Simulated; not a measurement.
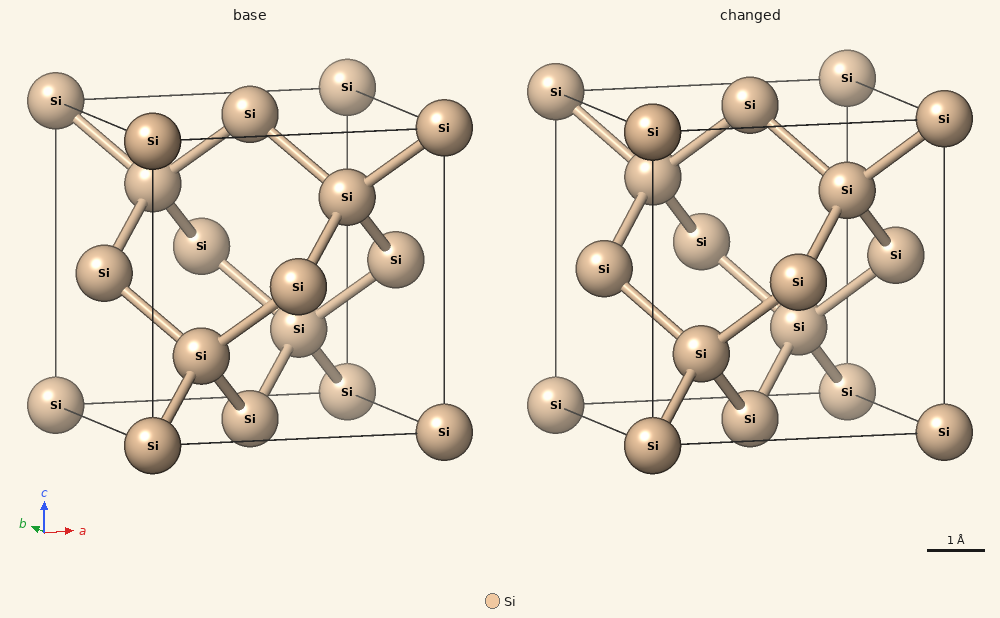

Left: solid Si (built on the diamond type) at its r2SCAN-relaxed geometry. Right: the same structure after one change, at the same scale. Style: ball-and-stick. Shown: the conventional cell (4 times the calculation's cell), slightly off an axis. Lengths and directions refer to the drawn axes.

The calculation used an electronic-structure code, DFT, PBE, plane waves, PAW. Set-up: plane-wave cutoff 420 eV; k-point mesh 8 × 8 × 8; occupations fermi dirac; smearing width 0.02 eV; no spin polarisation.

### Which change leads from the left to the right?

The cell is strained by +3.0 % along c and none across it (volume +3.0 %). The atoms were relaxed with r2SCAN under that strain, and this is a single point on that geometry.

### How do the computed properties respond?

Among the bonded contacts that change: Si–Si 2.357 → 2.381 Å. The space group (tolerance 0.01 Å) goes from Fd-3m (No. 227) to I4_1/amd (No. 141). It costs 3.9 meV per atom. The pressure goes from 1.3 to −1.3 GPa. The principal stresses (compression positive) are −3.3 GPa along c and −0.3 GPa across it. All forces vanish by symmetry.

Time and hardware: of two timed runs behind this (PBE single point; inputs of 2 atoms), the shorter needed 0.51 s of wall time and the longer 0.7 s, on 2 threads of AMD EPYC 7R13 (Zen 3). The hosts were shared, so the times are rough. The program was a development build.
